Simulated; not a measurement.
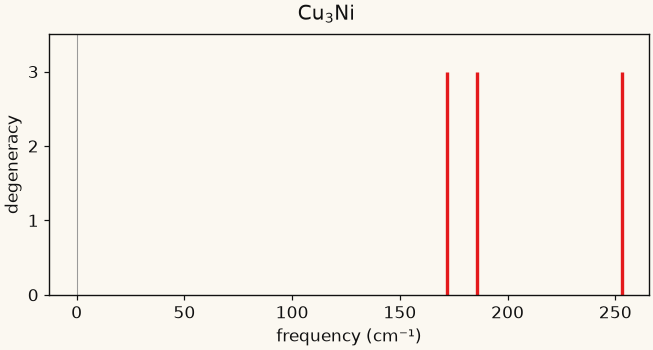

Caption: Zone-centre optical phonon frequencies (the three acoustic modes are left out) for Cu₃Ni, space group Pm-3m (No. 221) (cell built by us, not taken from a database).

No frequency is imaginary, so the structure is stable to these displacements (zone-boundary modes weren't tested here). The highest mode lies at 252.9 cm⁻¹. The optical modes lie at 171.9 (×3), 185.8 (×3), 252.9 (×3) cm⁻¹.

Computed with an electronic-structure code: harmonic phonon frequencies at the zone centre with atoms at rest in the given cell, without the long-range term of polar modes, the three translations left out, imaginary frequencies are negative; plane waves with PAW datasets, Γ-centred k mesh. Level: PBE, no spin polarisation.

- wave cutoff: 420 eV
- k mesh: 14×14×14
- occupations: Fermi–Dirac
- smearing width: 0.15 eV
- pressure: 0 GPa
- phonon method: linear response

Structure:
```cif
data_structure
_symmetry_space_group_name_H-M 'P 1'
_symmetry_Int_Tables_number 1
_cell_length_a 3.5985
_cell_length_b 3.5985
_cell_length_c 3.5985
_cell_angle_alpha 90.000
_cell_angle_beta 90.000
_cell_angle_gamma 90.000
_cell_volume 46.60
loop_
_atom_site_label
_atom_site_type_symbol
_atom_site_fract_x
_atom_site_fract_y
_atom_site_fract_z
_atom_site_occupancy
Cu1 Cu 0.00000 0.50000 0.50000 1
Cu2 Cu 0.50000 0.00000 0.50000 1
Cu3 Cu 0.50000 0.50000 0.00000 1
Ni1 Ni 0.00000 0.00000 0.00000 1
```

Limits of the calculation: metal sensitive to the k mesh; no spin polarisation, a magnetic state may lie lower.

Cost: the PBE phonon run behind this needed 13 min (wall time) on one thread of Arm Neoverse V2, with a peak memory of 2.5 GiB. The command was `dft run input.yaml --threads 1 --pin off --max-ram 2560MiB --backend cpu --events-out ev --progress --plain --runs-dir out`. The host was shared, so the time is rough. The program was a development build.
